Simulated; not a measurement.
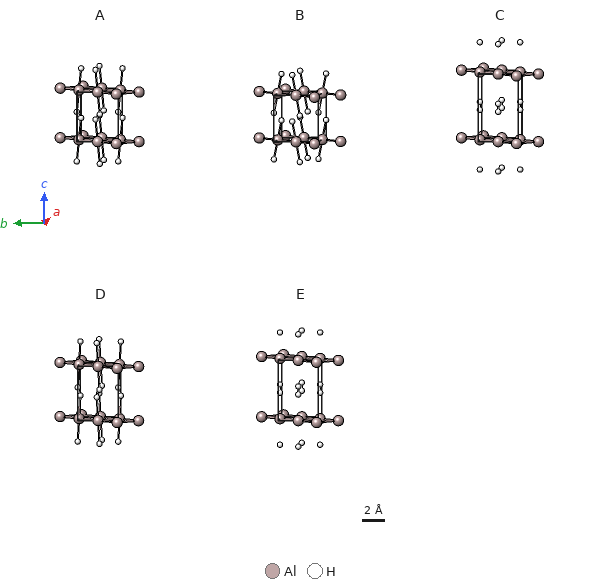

5 geometries from one relaxation of solid AlH$_{2}$ (a generated structure, set up in Cmme) (coarse preliminary run), in shuffled order. The picture is a ball-and-stick view of the cell of the calculation, seen from a free direction.

Theory: DFT PBE, scalar-relativistic, plane waves, PAW. (plane-wave cutoff 420 eV; k-point mesh 4 × 4 × 4; occupations gaussian; smearing width 0.1 eV; no spin polarisation; cell and atoms relaxed; force threshold 0.04 eV/Å; at most 70 steps)

**Order the frames from highest to lowest energy.**

B, A, D, E, C. They are steps 0, 5, 7, 14, 22, at +353 meV per atom, +96.0 meV per atom, +53.1 meV per atom, +17.7 meV per atom relative to the last. The largest moves relative to the cell, 0.54 Å, are those of H atoms. Al stays in place. The drawn cell changes as follows: a = b 4.229 → 3.807 Å (−10.0 %), c 4.410 → 6.421 Å (+45.6 %), γ 104.9° → 95.0°; the volume changes by +21.6 %. Near-neighbour distances that change, for instance: Al–H 1.963 → 2.831 Å, Al–Al 3.354 → 2.806 Å, H–H 1.237 → 0.759 Å. New near contacts form: H–H (1.24 → 0.76 Å). The space group (tolerance 0.01 Å) goes from Cmme (No. 67) to Pmmm (No. 47). Over 18 accepted moves (22 points after the start) the energy falls by 353 meV per atom. Largest force component: 0.74 eV/Å at the start, 0.025 eV/Å at the end. The pressure goes from −4.67 to 0.06 GPa. The line search rejected the trial steps at points 2, 10 of the run, counted from 0. The SCF was repeated twice at an unchanged geometry on a basis and grid sized afresh for the cell, which shifted the energy by 10.7 meV per atom at most. The run took 24 s on 1 thread of Arm Neoverse V2, on a shared host, peak memory 0.32 GiB.

Limits of the set-up: the k-point mesh may be coarse for a cell with partly filled bands.
